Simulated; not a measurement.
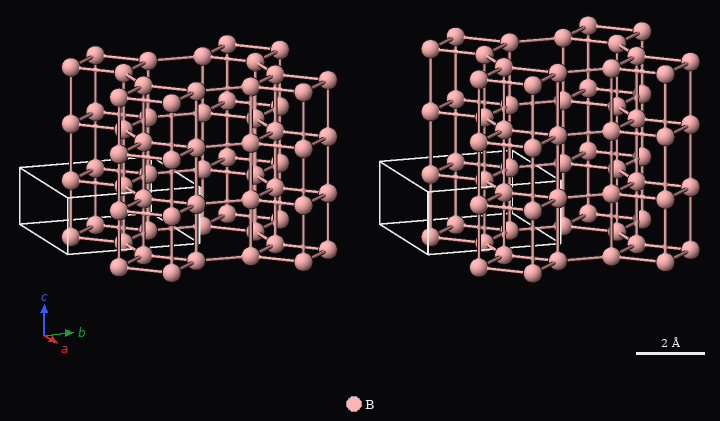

Two geometries of crystalline B (a generated structure, set up in P4/mmm) (coarse preliminary run), drawn at one scale. One is the start of a relaxation, the other its converged end. A ball-and-stick model of the cell of the calculation, repeated 2 × 2 × 3 with one cell outlined, seen slightly off an axis.

Computed with DFT PBE, scalar-relativistic, plane waves, PAW. Set-up: plane-wave cutoff 420 eV; k-point mesh 4 × 4 × 10; occupations gaussian; smearing width 0.1 eV; no spin polarisation; cell and atoms relaxed; force threshold 0.04 eV/Å; at most 70 steps.

Question: Which geometry has the lower energy?

Answer: The right one is the relaxed one. The energy falls by 129 meV per atom in 5 accepted moves (8 points after the start). Largest force component: 0.5 eV/Å at the start, 0.0025 eV/Å at the end. Pressure: 24.33 GPa at the start and 0.03 GPa at the end. The line search rejected the trial step at point 4 of the run, counted from 0. At 2 points the geometry stayed and the basis and grid were re-selected for the new cell (energy shift of 3.3 meV per atom at most each time). The largest moves relative to the cell, 0.021 Å, are those of B atoms. The drawn cell changes as follows: a = b 4.177 → 4.202 Å (+0.6 %), c 1.731 → 1.919 Å (+10.9 %); the volume changes by +12.2 %. Near-neighbour distances that change, for instance: B–B 1.731 → 1.919 Å, B–B 1.731 → 1.770 Å, B–B 1.730 → 1.699 Å. The space group stays P4/mmm (No. 123). The run took 6.2 s on 1 thread of Intel(R) Xeon(R) Platinum 8488C (Sapphire Rapids), with other jobs on the host, peak memory 0.36 GiB.

Limits of the set-up: the k-point mesh is coarse for a cell with partly filled bands.
